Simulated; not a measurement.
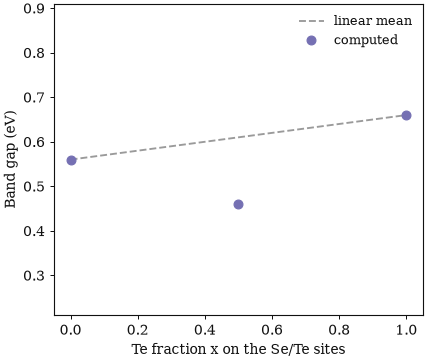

Band gap against composition for ordered alloys between CdSe (x = 0) and CdTe (x = 1) on the zincblende lattice, each cell relaxed with r2SCAN. Gaps are the smallest over the k points computed, and direct or indirect in the zone of each ordered cell. Method: PBE, built-in PAW set, no spin polarisation, no spin-orbit coupling.

How large is the bowing?

With b = (linear mean − gap)/[x(1 − x)], the cells give 0.6 eV for Cd₂TeSe (CuAu order).

| cell | x | atoms | space group | volume (Å³/atom) | gap (eV) | kind |
| --- | --- | --- | --- | --- | --- | --- |
| CdSe | 0.00 | 2 | F-43m | 28.87 | 0.56 | direct |
| Cd₂TeSe | 0.50 | 4 | P-4m2 (CuAu order) | 31.95 | 0.46 | direct |
| CdTe | 1.00 | 2 | F-43m | 35.29 | 0.66 | direct |

The end compounds differ by 6.9 % in lattice parameter (cube root of the volume). Small ordered cells aren't random alloys; their gaps depend on the ordering. LDA, GGA and most meta-GGA functionals understate gaps. Spin-orbit coupling is left out, which matters for Te and Se. The usual form of CdSe is wurtzite, though both occur. Cd₂TeSe: the cell was built by a generator and needn't be a form met in nature.

Wall time of the runs: PBE single point (2 atoms), 1.4 s on 4 threads; PBE band structure (2 runs, 2 to 4 atoms), 2.5 to 8.5 s each on 2 to 4 threads. They ran on Arm Neoverse V2 or Intel Xeon at 2.7 GHz (where recorded). Each time covers all that its run computed. Some hosts were shared, so the times are rough. The program was a development build.
